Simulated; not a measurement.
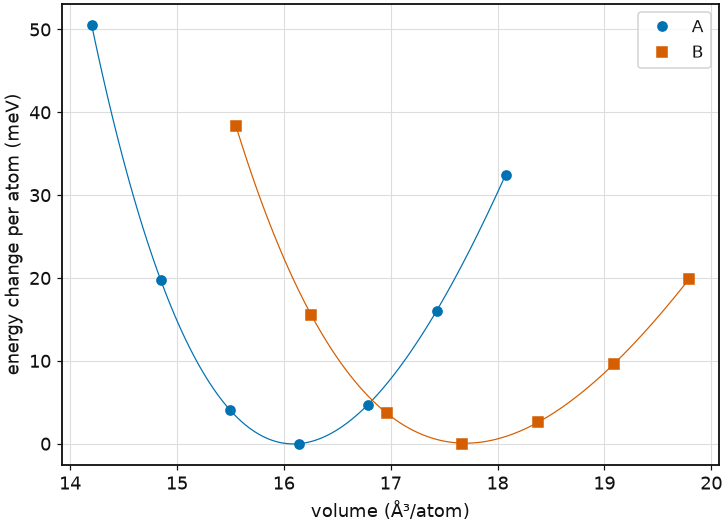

The figure compares two calculations of the energy against volume, each curve from its own zero. The first is for Zn, space group P6/mmm (No. 191).

The cell holds 3 atoms.

Computed with an electronic-structure code: plane-wave DFT, scalar-relativistic PAW made under PBE with cores redone for the functional, no dispersion; the given relaxed cell is scaled uniformly, energy at zero smearing counts from the unscaled cell, pressure at the given Fermi-Dirac smearing is positive in compression. Level: BLYP, no spin polarisation.

- wave cutoff: 420 eV
- smearing width: 0.1 eV
- k mesh: 9×9×13

In the second, the level changes from BLYP to revPBE, each curve being scaled from that level's own relaxed cell.

Question: Which of A and B is the second calculation, and what did the change do?

Answer: A. The equilibrium volume falls from 17.70 to 16.09 Å³/atom (−9.1 %) and the bulk modulus rises from 34.1 to 55.2 GPa (+62 %).

V0 and the bulk modulus come from third-order Birch–Murnaghan fits.

Wall times with 3 atoms in the input: BLYP equation of state (7 runs), 3 to 4.5 s each on 2 threads of Arm Neoverse V2; revPBE equation of state (7 runs), 2.7 to 4.3 s each on 2 threads of Arm Neoverse V1. This isn't a like-for-like benchmark. The hosts were shared, and the program was a development build.
